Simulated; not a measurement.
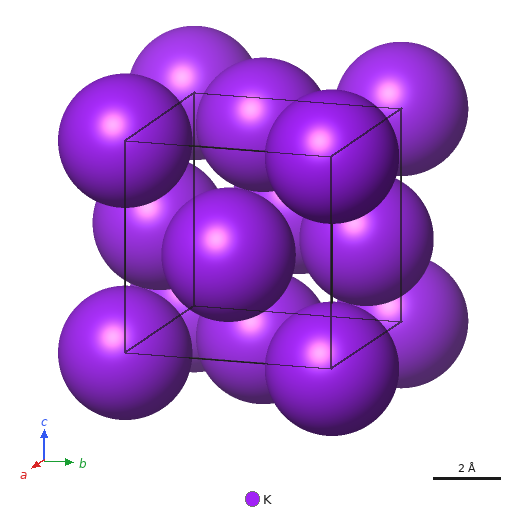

Drawn in the space-filling manner and seen slightly off an axis. The conventional unit cell is outlined; an atom on or near a face, edge or corner is repeated at each equivalent position.

K, face-centred cubic (Cu type), space group Fm-3m (No. 225), a = 6.589 Å, b = 6.589 Å, c = 6.589 Å, α = 90.00°, β = 90.00°, γ = 90.00°. The model was built from a structure type filled with this element by a generator (whether the element takes this form wasn't checked). Earlier steps of the study may have refined or changed the cell and positions. It went into a calculation with the program.

This one geometry was computed with an electronic-structure code (DFT, plane waves, PAW) at three levels of theory: PBE with spin-orbit coupling, r2SCAN and PBE.

How does the band gap change with the level of theory?

All levels give a metal.

Collect the results in a table.

| level | cutoff (eV) | k-mesh of the run's cell | gap (eV) | pressure (GPa) |
| --- | --- | --- | --- | --- |
| PBE with spin-orbit coupling | 420 | 12×12×12 | metal | 0.1 |
| r2SCAN | 500 | 12×12×12 | metal | 0.3 |
| PBE | 600 | 12×12×12 | metal | 0.1 |

Gaps are taken on the k-mesh, the band path or extra points of each run.

Wall-clock times: r2SCAN single point, 1.3 s on 2 threads; PBE single point with spin-orbit coupling, 1.9 s on 4 threads; PBE single point, 2.5 s on 2 threads. The processor wasn't recorded. The times give a sense of scale, and aren't a controlled comparison. The program was a development build.
